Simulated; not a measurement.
## Geometry relaxation of Zn32O32 (part 2 of 2)

Zn32O32 (Fm-3m, 64 atoms in the cell); DFT, PBEsol, PAW, plane waves; cutoff 420 eV, 1×1×1 k-mesh, Fermi–Dirac smearing of 0.01 eV. The structure was built on a prototype by a generator.

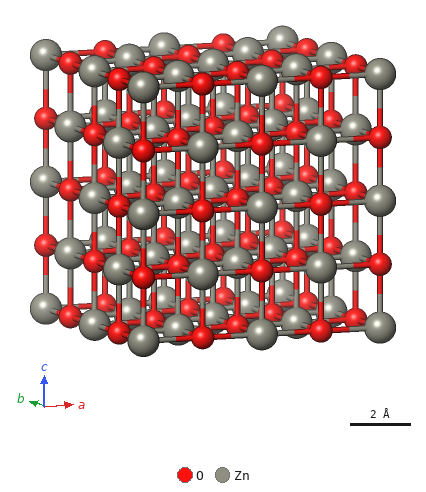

**Figure 1.** The starting structure (ball-and-stick view of the cell of the calculation, seen slightly off an axis).

```
SCF converged after 10 iterations
Free energy (F): -122939.656708 eV
Harris-Foulkes:  -122939.656708 eV  (|F-HF|=2.91e-11)
Internal energy: -122939.656708 eV  (E = F + TS)
E sigma→0 (E₀):  -122939.656708 eV
Fermi energy:    11.779140 eV
--- Per-component energies (eV) ---
  E_band       = 2603.165398
  E_kinetic    = 9801.874276
  E_local      = -54399.987724  (includes V_loc(G=0)·N_el)
  E_nonlocal   = 21481.403335
  E_hartree    = 22268.060951
  E_xc         = -6645.757243
  E_vxc        = -4643.046320  (∫ρ·V_xc dr)
  E_paw        = -62392.459258  (= ΣΔE_a)
  E_vpaw       = -14173.260253  (= ΣTr[D̂ρ^β])
  E_aug_tail   = 0.060169  (compensation charges beyond the density's cutoff)
  E_ewald      = -53079.495785
  E_core_change = 26.644571  (= ΣΔE_core)
  E_smearing   = -0.000000  (= −TS)
  E_closure    = 0.000000  (closes the sum)
  Σ components = -122939.656708   (vs F -122939.656708, Δ=0.00e0)
--- Forces (eV/Å), atoms counted from 1 ---
  atom   1  O      0.00000000     0.00000000    -0.00000000
  atom   2  O      0.00000000    -0.00000000     0.00000000
  atom   3  O      0.00000000    -0.00000000     0.00000000
  atom   4  O     -0.00000000    -0.00000000    -0.00000000
  atom   5  O      0.00000000     0.00000000     0.00000000
  atom   6  O      0.00000000    -0.00000000     0.00000000
  atom   7  O      0.00000000    -0.00000000     0.00000000
  atom   8  O      0.00000000     0.00000000     0.00000000
  atom   9  O      0.00000000    -0.00000000     0.00000000
  atom  10  O      0.00000000    -0.00000000     0.00000000
  atom  11  O      0.00000000    -0.00000000     0.00000000
  atom  12  O      0.00000000    -0.00000000     0.00000000
  atom  13  O      0.00000000     0.00000000     0.00000000
  atom  14  O      0.00000000     0.00000000    -0.00000000
  atom  15  O      0.00000000    -0.00000000     0.00000000
  atom  16  O      0.00000000     0.00000000     0.00000000
  atom  17  O      0.00000000    -0.00000000    -0.00000000
  atom  18  O      0.00000000    -0.00000000     0.00000000
  atom  19  O      0.00000000     0.00000000     0.00000000
  atom  20  O      0.00000000     0.00000000    -0.00000000
  atom  21  O      0.00000000    -0.00000000     0.00000000
  atom  22  O      0.00000000    -0.00000000     0.00000000
  atom  23  O      0.00000000     0.00000000     0.00000000
  atom  24  O      0.00000000     0.00000000     0.00000000
  atom  25  O      0.00000000    -0.00000000     0.00000000
  atom  26  O      0.00000000     0.00000000     0.00000000
  atom  27  O     -0.00000000     0.00000000     0.00000000
  atom  28  O      0.00000000     0.00000000    -0.00000000
  atom  29  O     -0.00000000    -0.00000000    -0.00000000
  atom  30  O      0.00000000     0.00000000     0.00000000
  atom  31  O      0.00000000     0.00000000     0.00000000
  atom  32  O      0.00000000     0.00000000     0.00000000
  atom  33  Zn     0.00000000    -0.00000000    -0.00000000
  atom  34  Zn    -0.00000000    -0.00000000     0.00000000
  atom  35  Zn    -0.00000000     0.00000000    -0.00000000
  atom  36  Zn     0.00000000    -0.00000000    -0.00000000
  atom  37  Zn    -0.00000000     0.00000000    -0.00000000
  atom  38  Zn    -0.00000000    -0.00000000     0.00000000
  atom  39  Zn     0.00000000    -0.00000000     0.00000000
  atom  40  Zn    -0.00000000     0.00000000    -0.00000000
  atom  41  Zn     0.00000000     0.00000000    -0.00000000
  atom  42  Zn    -0.00000000     0.00000000     0.00000000
  atom  43  Zn    -0.00000000     0.00000000    -0.00000000
  atom  44  Zn    -0.00000000    -0.00000000    -0.00000000
  atom  45  Zn    -0.00000000    -0.00000000    -0.00000000
  atom  46  Zn    -0.00000000     0.00000000    -0.00000000
  atom  47  Zn    -0.00000000    -0.00000000    -0.00000000
  atom  48  Zn    -0.00000000     0.00000000    -0.00000000
  atom  49  Zn    -0.00000000     0.00000000     0.00000000
  atom  50  Zn     0.00000000     0.00000000    -0.00000000
  atom  51  Zn    -0.00000000     0.00000000     0.00000000
  atom  52  Zn    -0.00000000    -0.00000000    -0.00000000
  atom  53  Zn    -0.00000000     0.00000000     0.00000000
  atom  54  Zn    -0.00000000     0.00000000    -0.00000000
  atom  55  Zn    -0.00000000     0.00000000    -0.00000000
  atom  56  Zn    -0.00000000    -0.00000000    -0.00000000
  atom  57  Zn     0.00000000    -0.00000000    -0.00000000
  atom  58  Zn     0.00000000    -0.00000000    -0.00000000
  atom  59  Zn     0.00000000     0.00000000    -0.00000000
  atom  60  Zn    -0.00000000     0.00000000     0.00000000
  atom  61  Zn     0.00000000     0.00000000    -0.00000000
  atom  62  Zn     0.00000000     0.00000000     0.00000000
  atom  63  Zn     0.00000000    -0.00000000    -0.00000000
  atom  64  Zn    -0.00000000    -0.00000000    -0.00000000
  max |Σ_I F_I| component: 1.28e-26 eV/Å
--- Stress (GPa, compression-positive) ---
       -0.009420      -0.000000       0.000000
       -0.000000      -0.009420       0.000000
        0.000000       0.000000      -0.009420
  P = ⅓ Tr σ = -0.0094 GPa (-0.094 kbar)
--- Band table (eV) ---
  k-point 0: bands = ["-7.8796", "-7.8796", "-7.8796", "-7.8796", "-7.8796", "-7.8796", "-7.8796", "-7.8796", "-7.0371", "-7.0371", ... 142 levels left out ..., "5.4988", "5.4988", "5.4988", "5.4988", "5.4988", "5.4988", "5.4988", "5.4988", "5.4988", "5.4988", "5.4988", "5.4988", "5.4988", "5.4988", "5.4988", "5.4988", "5.6748", "5.6748", "5.6748", "5.6748", "5.6748", "5.6748", "5.6748", "5.6748", "5.6748", "5.6748", "5.6748", "5.6748", "5.6748",
      "5.6748", "5.6748", "5.6748", "5.6748", "5.6748", "5.6748", "5.6748", "5.6748", "5.6748", "5.6748", "5.6748", "6.3878", "6.3878", "6.3878", "6.3878", "6.3878", "6.3878", "6.3878", "6.3878", "6.3878", "6.3878", "6.3878", "6.3878", "6.3878", "6.3878", "6.3878", "6.3878", "6.3878", "6.3878", "6.3878", "6.3878", "6.3878", "6.3878", "6.3878", "6.3878", "6.5590", "6.5590", "6.5590", "6.5590", "6.5590",
      "6.5590", "6.5590", "6.5590", "8.1638", "8.1638", "8.1638", "8.1638", "8.1638", "8.1638", "8.1638", "8.1638", "8.1638", "8.1638", "8.1638", "8.1638", "8.1638", "8.1638", "8.1638", "8.1638", "8.1638", "8.1638", "8.1638", "8.1638", "8.1638", "8.1638", "8.1638", "8.1638", "8.8280", "8.8280", "8.8280", "8.8280", "8.8280", "8.8280", "8.8280", "8.8280", "8.8280", "8.8280", "8.8280", "8.8280", "8.8280",
      "8.8280", "8.8280", "8.8280", "8.8280", "8.8280", "8.8280", "8.8280", "8.8280", "8.8280", "8.8280", "8.8280", "9.4748", "9.4748", "9.4748", "9.4748", "9.4748", "9.4748", "9.4748", "9.4748", "9.4748", "9.4748", "9.4748", "9.4748", "9.4748", "9.4748", "9.4748", "9.4748", "14.0765", "14.0765", "14.0765", "14.0765", "14.0765", "14.0765", "14.0765", "14.0765", "16.4910", "16.4910", "16.4910", "16.4910", "16.4910",
      "16.4910", "16.4910", "16.4910", "16.4910", "16.4910", "16.4910", "16.4910", "16.4910", "16.4910", "16.4910", "16.4910", "16.4910", "16.4910", "16.4910", "16.4910", "16.4910", "16.4910", "16.4910", "16.4910", "19.1003", "19.1003", "19.1003", "19.1003", "19.1003", "19.1003", "19.1003", "19.1003", "19.1003", "19.1003", "19.1003", "19.1003", "19.1003", "19.1003", "19.1003", "19.1003", "19.1003", "19.1003", "19.1003", "19.1003", "19.1003",
      "19.1003", "19.1003", "19.1003", "21.1475", "21.1475", "21.1475", "21.1475", "21.1475", "21.1475", "21.1475", "21.1475"]
--- Relaxed structure (3 steps of the walk, 3 accepted, 1 SCFs on fresh bases) ---
  F+E_penalty+E_count = -122939.65670836 eV   max|allowed force component| = 2.427e-27 eV/Å   (the final SCF, on the basis selected at the relaxed cell)
  cell:  # Å, volume = 619.8982 Å³
    - [8.526552371860795, 1.2357385640014977e-100, -9.203074888210537e-100]
    - [1.2357385640014977e-100, 8.526552371860795, -1.3167949042122677e-99]
    - [-9.203074888210537e-100, -1.3167949042122677e-99, 8.526552371860795]
  atoms:
    - { symbol: O, position: [0.25, -1.253684472949244e-39, 1.239172928614816e-40] }
    - { symbol: O, position: [0.25, 8.133176944643384e-40, 0.5] }
    - { symbol: O, position: [0.25, 0.5, -3.354481114383847e-40] }
    - { symbol: O, position: [0.25, 0.5, 0.5] }
    - { symbol: O, position: [0.75, -3.349488456398226e-40, 5.831608057094501e-40] }
    - { symbol: O, position: [0.75, -1.0535134703847576e-40, 0.5] }
    - { symbol: O, position: [0.75, 0.5, 5.257593502526568e-40] }
    - { symbol: O, position: [0.75, 0.5, 0.5] }
    - { symbol: O, position: [-2.7867357117088814e-39, 0.25, -1.0587777283710139e-40] }
    - { symbol: O, position: [-3.074216720047078e-41, 0.25, 0.5] }
    - { symbol: O, position: [5.711153008160359e-39, 0.75, -9.097502553618276e-40] }
    - { symbol: O, position: [4.562824481927021e-39, 0.75, 0.5] }
    - { symbol: O, position: [0.5, 0.25, 1.2146390756536757e-39] }
    - { symbol: O, position: [0.5, 0.25, 0.5] }
    - { symbol: O, position: [0.5, 0.75, -4.856360173535098e-41] }
    - { symbol: O, position: [0.5, 0.75, 0.5] }
    - { symbol: O, position: [-2.02920578248209e-40, -1.2537277865783775e-39, 0.25] }
    - { symbol: O, position: [1.749315475671228e-39, -7.94434279617389e-40, 0.75] }
    - { symbol: O, position: [-1.8681125027061744e-39, 0.5, 0.25] }
    - { symbol: O, position: [2.0363283382777877e-39, 0.5, 0.75] }
    - { symbol: O, position: [0.5, -6.796237025747525e-40, 0.25] }
    - { symbol: O, position: [0.5, 1.3873942351614475e-39, 0.75] }
    - { symbol: O, position: [0.5, 0.5, 0.25] }
    - { symbol: O, position: [0.5, 0.5, 0.75] }
    - { symbol: O, position: [0.25, 0.25, 0.25] }
    - { symbol: O, position: [0.25, 0.25, 0.75] }
    - { symbol: O, position: [0.25, 0.75, 0.25] }
    - { symbol: O, position: [0.25, 0.75, 0.75] }
    - { symbol: O, position: [0.75, 0.25, 0.25] }
    - { symbol: O, position: [0.75, 0.25, 0.75] }
    - { symbol: O, position: [0.75, 0.75, 0.25] }
    - { symbol: O, position: [0.75, 0.75, 0.75] }
    - { symbol: Zn, position: [-1.6381038257974145e-39, -4.500441646186089e-40, 4.108919343389197e-40] }
    - { symbol: Zn, position: [-5.0831198499813717e-39, -3.665427645039846e-39, 0.5] }
    - { symbol: Zn, position: [-1.4959016731782263e-38, 0.5, -2.2070061568621823e-40] }
    - { symbol: Zn, position: [-9.906296044484431e-39, 0.5, 0.5] }
    - { symbol: Zn, position: [0.5, -1.2538748804295278e-39, -6.80043021598934e-40] }
    - { symbol: Zn, position: [0.5, -2.861605320902333e-39, 0.5] }
    - { symbol: Zn, position: [0.5, 0.5, 4.6834936622729535e-40] }
    - { symbol: Zn, position: [0.5, 0.5, 0.5] }
    - { symbol: Zn, position: [0.25, 0.25, -4.848929504162885e-41] }
    - { symbol: Zn, position: [0.25, 0.25, 0.5] }
    - { symbol: Zn, position: [0.25, 0.75, 5.257113821880285e-40] }
    - { symbol: Zn, position: [0.25, 0.75, 0.5] }
    - { symbol: Zn, position: [0.75, 0.25, 2.9608278100596383e-40] }
    - { symbol: Zn, position: [0.75, 0.25, 0.5] }
    - { symbol: Zn, position: [0.75, 0.75, -1.6332161103592917e-40] }
    - { symbol: Zn, position: [0.75, 0.75, 0.5] }
    - { symbol: Zn, position: [0.25, -6.796497674135231e-40, 0.25] }
    - { symbol: Zn, position: [0.25, -3.4356577680509995e-39, 0.75] }
    - { symbol: Zn, position: [0.25, 0.5, 0.25] }
    - { symbol: Zn, position: [0.25, 0.5, 0.75] }
    - { symbol: Zn, position: [0.75, -5.073804579784755e-40, 0.25] }
    - { symbol: Zn, position: [0.75, -2.3447200742099135e-39, 0.75] }
    - { symbol: Zn, position: [0.75, 0.5, 0.25] }
    - { symbol: Zn, position: [0.75, 0.5, 0.75] }
    - { symbol: Zn, position: [-8.41338848792929e-39, 0.25, 0.25] }
    - { symbol: Zn, position: [-1.4523438085526609e-40, 0.25, 0.75] }
    - { symbol: Zn, position: [-3.590199041974586e-39, 0.75, 0.25] }
    - { symbol: Zn, position: [-8.413387940348644e-39, 0.75, 0.75] }
    - { symbol: Zn, position: [0.5, 0.25, 0.25] }
    - { symbol: Zn, position: [0.5, 0.25, 0.75] }
    - { symbol: Zn, position: [0.5, 0.75, 0.25] }
    - { symbol: Zn, position: [0.5, 0.75, 0.75] }
--- Löwdin populations: 64 sites ---
  site symbol       q [e]
     0      O      7.2293
     1      O      7.2293
     2      O      7.2293
     3      O      7.2293
     4      O      7.2293
     5      O      7.2293
     6      O      7.2293
     7      O      7.2293
     8      O      7.2293
     9      O      7.2293
    10      O      7.2293
    11      O      7.2293
    12      O      7.2293
    13      O      7.2293
    14      O      7.2293
    15      O      7.2293
    16      O      7.2293
    17      O      7.2293
    18      O      7.2293
    19      O      7.2293
    20      O      7.2293
    21      O      7.2293
    22      O      7.2293
    23      O      7.2293
    24      O      7.2293
    25      O      7.2293
    26      O      7.2293
    27      O      7.2293
    28      O      7.2293
    29      O      7.2293
    30      O      7.2293
    31      O      7.2293
    32     Zn     10.5913
    33     Zn     10.5913
    34     Zn     10.5913
    35     Zn     10.5913
    36     Zn     10.5913
    37     Zn     10.5913
    38     Zn     10.5913
    39     Zn     10.5913
    40     Zn     10.5913
    41     Zn     10.5913
    42     Zn     10.5913
    43     Zn     10.5913
    44     Zn     10.5913
    45     Zn     10.5913
    46     Zn     10.5913
    47     Zn     10.5913
    48     Zn     10.5913
    49     Zn     10.5913
    50     Zn     10.5913
    51     Zn     10.5913
    52     Zn     10.5913
    53     Zn     10.5913
    54     Zn     10.5913
    55     Zn     10.5913
    56     Zn     10.5913
    57     Zn     10.5913
    58     Zn     10.5913
    59     Zn     10.5913
    60     Zn     10.5913
    61     Zn     10.5913
    62     Zn     10.5913
    63     Zn     10.5913
  spilling = 0.009963 (of n_electrons = 576.000000)
```

## Summary

- outcome: converged
- space group (tolerance 0.01 Å): Fm-3m (225)
- electrons treated: 576
- free energy: −122939.6567 eV
- Fermi energy: 11.779 eV
- pressure: −0.01 GPa
- largest force (length of the vector) at the end: under 0.001 eV/Å
- final cell: a = 8.527 Å, b = 8.527 Å, c = 8.527 Å, α = 90.00°, β = 90.00°, γ = 90.00°
- hardware: 7 CPU threads, shared host
- wall time: 14 s (CPU time 81 s)
- peak memory: 1.6 GiB

## Remarks

The k-point mesh may be coarse for a cell of this size, so the results may not be converged.
